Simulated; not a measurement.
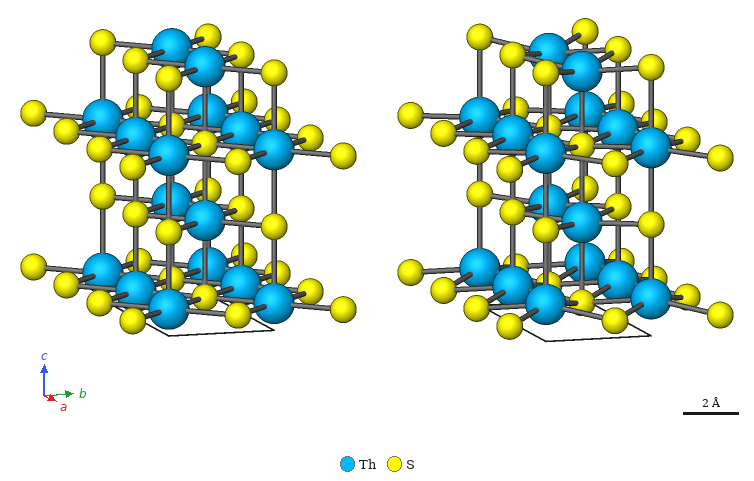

Two geometries of a slab of composition ThS (cut from the Fm-3m phase), drawn at one scale. One is the start of a relaxation, the other its converged end. The picture is a ball-and-stick view of the 2 × 1 repeat of the cell, outlined in the plane, without the vacuum, seen slightly off an axis.

These are results of DFT PBE, scalar-relativistic, plane waves, PAW, not measurements. Set-up: plane-wave cutoff 420 eV; k-point mesh 9 × 9 × 1; occupations gaussian; smearing width 0.1 eV; no spin polarisation; dipole correction; atoms relaxed in a fixed cell; force threshold 0.02 eV/Å; at most 60 steps.

Which one is relaxed?

Answer. The right one is the relaxed one. The slab is the (1 0 0) face of ThS. The energy falls by 0.417 eV per cell of the calculation in 3 accepted moves (4 points after the start). Largest force component: 1.3 eV/Å at the start, 0.013 eV/Å at the end. 1 step only repeated the SCF at the same geometry. The largest moves relative to the layer's centre, 0.20 Å, are those of S atoms. By element the largest moves are S 0.20 Å, Th 0.17 Å. The lattice vectors keep their values. Near-neighbour distances that change, for instance: S–Th 2.858 → 2.986 Å, S–Th 2.858 → 2.765 Å, S–Th 2.858 → 2.883 Å, S–Th 2.858 → 2.853 Å. Among the angles between lasting bonds that change: S–Th–S 180.0° → 165.0°, Th–S–Th 180.0° → 165.0°, S–Th–S 90.0° → 97.5°.

Timing: the PBE relaxation behind this (8 atoms in its input) needed 1.9 min on 2 threads of Arm Neoverse V1, with a peak memory of 0.66 GiB. The command was `dft run input.yaml --threads 2 --pin off --max-ram 5632MiB --backend cpu --events-out ev --progress --plain --runs-dir out`. The host was shared with other jobs. The program was a development build.
